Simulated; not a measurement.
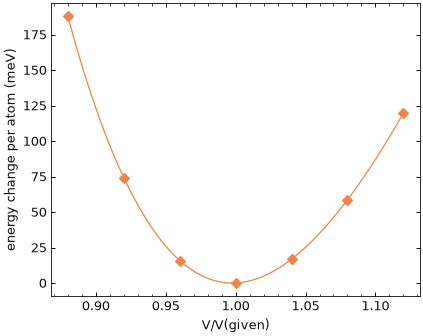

The figure shows the energy change per atom against V/V(given).

How it was computed, with an electronic-structure code: plane-wave DFT, scalar-relativistic PAW made under PBE with cores redone for the functional, no dispersion; the given relaxed cell is scaled uniformly, energy at zero smearing counts from the unscaled cell, pressure at the given Fermi-Dirac smearing is positive in compression. Level: BLYP, no spin polarisation.

### For which of these solids was it computed?
A. Pt, P6_3/mmc (No. 194), 16.7 Å³/atom
B. Rb, Fm-3m (No. 225), 95.9 Å³/atom
C. Y, Fd-3m (No. 227), 56.6 Å³/atom

A, Pt: energy change per atom from 0 meV to 188 meV, V0 16.68 Å³/atom, B0 197 GPa. The others give: Rb, energy change per atom from 0.00 meV to 11.01 meV, V0 95.24 Å³/atom, B0 2.32 GPa; Y, energy change per atom from −1.78 meV to 17.98 meV, V0 53.56 Å³/atom, B0 3.18 GPa.

Cost: 21 timed runs behind this (BLYP equation of state) took 0.51 to 5.9 s of wall time each (median 1.6 s), on 2 threads of Arm Neoverse V2 or Intel Xeon 6975P-C (Granite Rapids). The hosts were shared, so the times are rough. The program was a development build.
